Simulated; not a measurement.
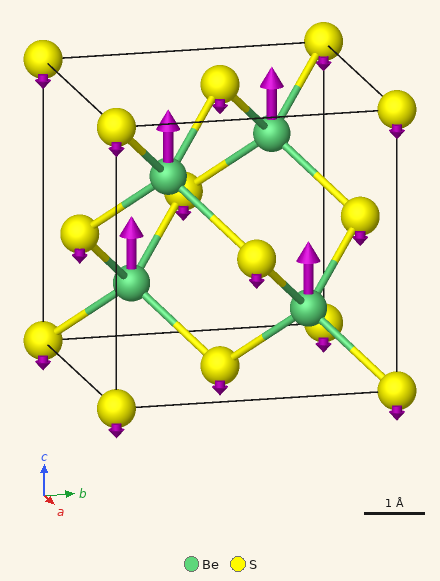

The lowest optical mode of a crystal of BeS (a generated structure), space group F-43m (No. 216), at the zone centre. The purple arrows are the displacements of the atoms (eigenvector over the root of the mass), of arbitrary overall length and sign. Style: ball-and-stick. Shown: the conventional cell (4 times the calculation's cell), slightly off an axis. Lengths and directions refer to the drawn axes.

Method: DFT PBE, scalar-relativistic, plane waves, PAW.

Input
```yaml
crystal:
  lattice:
    - [0.0, 2.4380676598, 2.4380676598]
    - [2.4380676598, 0.0, 2.4380676598]
    - [2.4380676598, 2.4380676598, 0.0]
  atoms:
    - { symbol: Be, position: [0.75, 0.75, 0.75] }
    - { symbol: S, position: [0.0, 0.0, 0.0] }
basis:
  ecutwfc: 420
kpoints:
  mp_grid: { grid: [8, 8, 8] }
hamiltonian:
  xc: pbe
scf:
  occupations: { method: fixed }
output:
  eigenvalues: true
phonons:
  method: dfpt
  dielectric: true
  rigid_motions: translations
  eigenvectors: true
  qmesh: [4, 4, 4]
  temperatures: { t_max: 1000, t_step: 100 }
  qpath:
    path:
      - [[0.0, 0.0, 0.0], [-0.5, -0.5, 0.0], [-0.375, -0.375, 0.25]]
      - [[-0.375, 0.0, 0.375], [0.0, 0.0, 0.0], [0.0, 0.0, 0.5], [-0.5, -0.25, 0.25], [-0.5, -0.5, 0.0]]
    npoints: 8
```

Launched with:
```bash
dft run input.yaml --threads 1 --pin off --max-ram 2048MiB --backend cpu --events-out ev --progress --plain --runs-dir out
```

Frequencies are those without the non-analytic (LO–TO) term.

**Is this crystal at a minimum with respect to the drawn distortion?**

Yes: this softest mode has a real frequency, and so have all others here. That speaks for this wave vector alone: the rest of the zone isn't judged here. This is the T₂ mode (triply degenerate; one member of the set is drawn) at 69.2 meV, the only optical level, infrared- and Raman-active by symmetry. The Be sublattice moves against the S sublattice, along c; the kinetic energy is shared as Be 78 %, S 22 %. Its infrared intensity is 26 (D/Å)²/amu for the set. The value is the transverse one; the longitudinal partner lies at 657 cm⁻¹.

Cost: the PBE phonon run behind this needed 67 s of wall time on one thread of Arm Neoverse V2, with a peak memory of 0.56 GiB. The host was shared, so the time is rough. The program was a development build.
